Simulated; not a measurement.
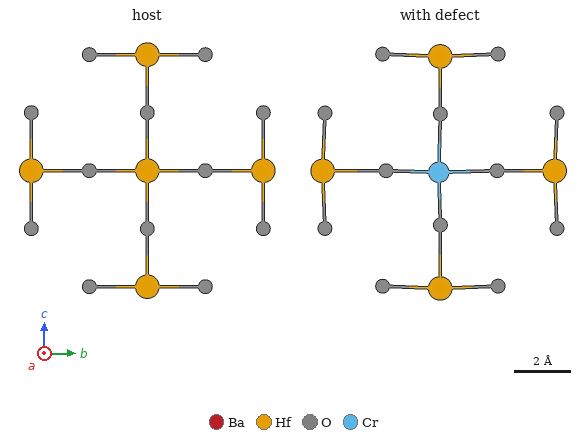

Left: perfect BaHfO3. Right: the same region with one point defect, after relaxing the atoms in a supercell of 40 sites. Style: ball-and-stick. Shown: the atoms within 5.4 Å of one point, in a slice 3.4 Å thick across the line of sight, along the a axis.

Computed with DFT, PBEsol, PAW, plane waves. Set-up: plane-wave cutoff 420 eV; k-point mesh 1 × 1 × 1; mesh shifted by (0.25, 0.25, 0.25); no spin polarisation. Fermi-Dirac smearing of 0.01 eV. The axes drawn are those of the host's conventional cell.

### Which defect is it?

A hafnium atom is replaced by chromium.

The charge state of the cell is 0.

### How does the lattice respond?

In the host the Hf atom has 6 O at 2.08 Å; the Cr atom ends with 6 O at 1.89 to 2.09 Å. Of the host's atoms, an oxygen atom moves furthest from its site, by 0.13 Å. The Cr atom itself moves about 0.10 Å from where it was put, the exact value depending on how a shift of the host is counted.

Limits of the set-up: the periodic images lie only 8.3 Å apart, so the values are limited by the cell's size; an element that often carries a moment was run without spin polarisation.

The PBEsol relaxation behind this (40 atoms in its input) took 4.8 s of wall time on one NVIDIA GB200 GPU, with 8 threads of Arm Neoverse V2. Command: `dft run in.yaml --threads 8 --pin off --max-ram 118750MiB --runs-dir r --events-out ev --progress --plain --backend cuda --devices 0, --max-vram 170GiB`. The machine was shared, so the time is rough. The program was a development build.
